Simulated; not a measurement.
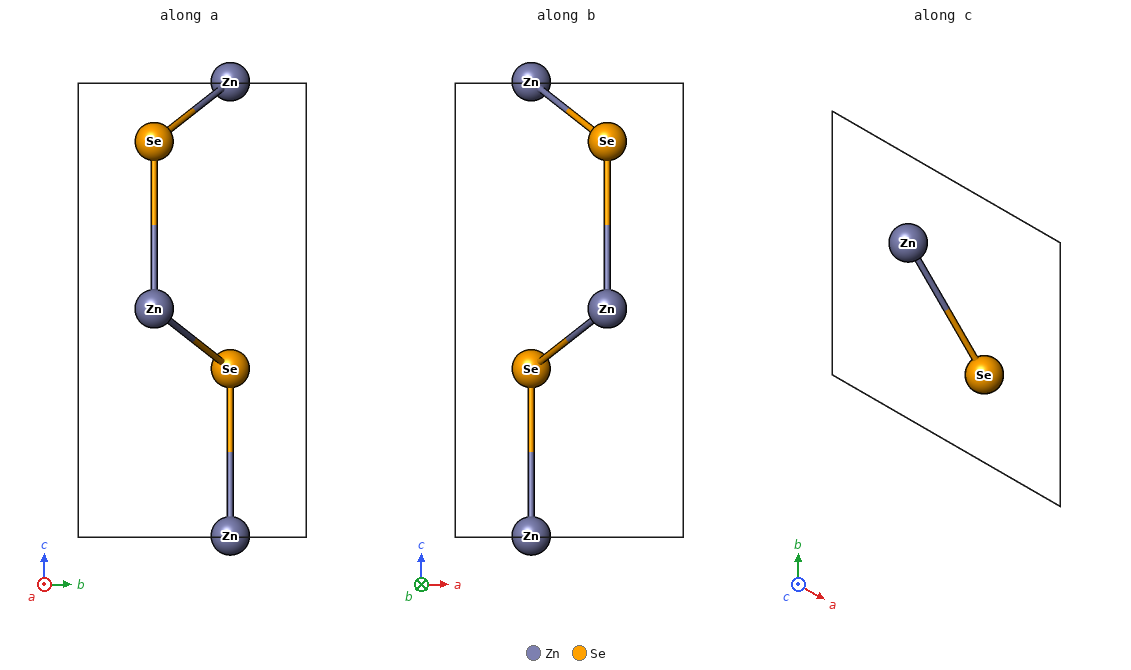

We look at a ball-and-stick model of the crystal along the a axis, along the b axis and along the c axis. The parallelepiped is the conventional unit cell.

Lattice parameters: a = 4.000 Å, b = 4.000 Å, c = 6.890 Å, α = 90.00°, β = 90.00°, γ = 120.00°. Put a along x and b in the xy plane.

Question: Put the structure into a POSCAR file, with free fractional coordinates to two decimals.

Answer:
```
Zn Se
1.0
     4.000    0.000    0.000
    -2.000    3.464    0.000
     0.000    0.000    6.890
Zn Se
2 2
Direct
  0.3333 0.6667 0.00
  0.6667 0.3333 0.50
  0.3333 0.6667 0.37
  0.6667 0.3333 0.87
```

The cell started as a structure type filled with these elements by a generator (whether the compound takes this form wasn't checked). The cell was then strained or its atoms displaced on purpose. It was run through an electronic-structure code as a DFT input.

The PBE single point behind this (4 atoms in its input) needed 5.8 s (wall time) on 4 threads (processor not recorded). The program was a development build.
